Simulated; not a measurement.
Input

```
crystal:
  lattice:
    - [0.0, 2.4059651392, 2.4059651392]
    - [2.4059651392, 0.0, 2.4059651392]
    - [2.4059651392, 2.4059651392, 0.0]
  atoms:
    - { symbol: Fe, position: [0.125, 0.125, 0.125] }
    - { symbol: Fe, position: [0.875, 0.875, 0.875] }
hamiltonian:
  xc: r2scan
  pseudopotentials:
    kind: paw
    paw:
      Fe: "pseudopotentials/Fe.paw"
basis:
  ecutwfc: 500
  fft_grid_basis: typed
kpoints:
  mp_grid: { grid: [18, 18, 18], shift: [0, 0, 0] }
magnetization:
  spin_polarized: false
scf:
  occupations: { method: fermi_dirac, width: 0.1 }
output:
  write_density: true
  write_potential: true
  elf: true
  volumetric_format: npy
```

Launched as:

```sh
dft run input.yaml --threads 1 --pin off --max-ram 3584MiB --backend cpu --events-out ev --progress --plain --runs-dir out
```

Below, planes, directions and counts refer to the conventional cell (a = 4.81 Å, b = 4.81 Å, c = 4.81 Å, α = 90.00°, β = 90.00°, γ = 90.00°).

Space group Fd-3m; set up as Fe, diamond; a generated structure, not necessarily the stable one; computed without spin polarisation.

These are results of DFT, r2SCAN, plane waves (500 eV) with PAW, scalar-relativistic, not measurements.

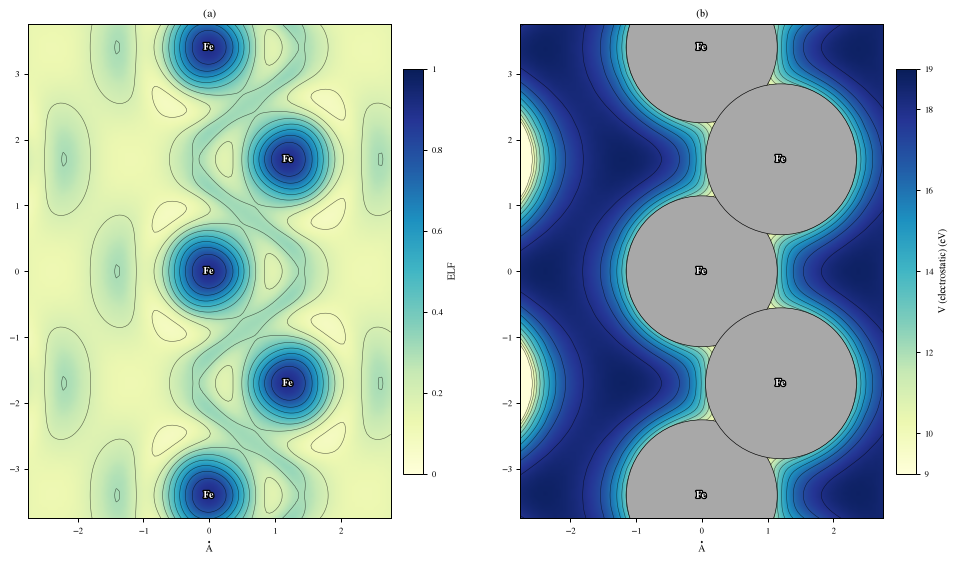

Fe. (a) electron localisation function; (b) electrostatic potential (local pseudopotential plus Hartree) felt by an electron on the (011) plane of the conventional cell. Grey discs cover the atomic cores in the potential map.

In a PAW calculation such maps are meaningful between the atoms, not at the nuclei.

**Interpret the plot.**

- The section cuts through Fe sites.
- Fe–Fe (2.08 Å): the ELF is about 0.30 at the midpoint.
- The features right at Fe lie inside the PAW spheres, where the map follows smoothed inner orbitals and isn't to be read closely.
- Outside the cores the potential energy rises away from the atoms and is highest about 2.1 Å from the nearest atoms; its zero is arbitrary.

**Does the calculation make it a metal, or give it a gap?**

It has no gap at the Fermi level at this level of theory.

Timing: the run behind this (2 atoms in its input) took 23 s of wall time on one thread of Intel Xeon Platinum 8259CL (Skylake/Cascade Lake). The host was shared, so the time is rough. The program was a development build.
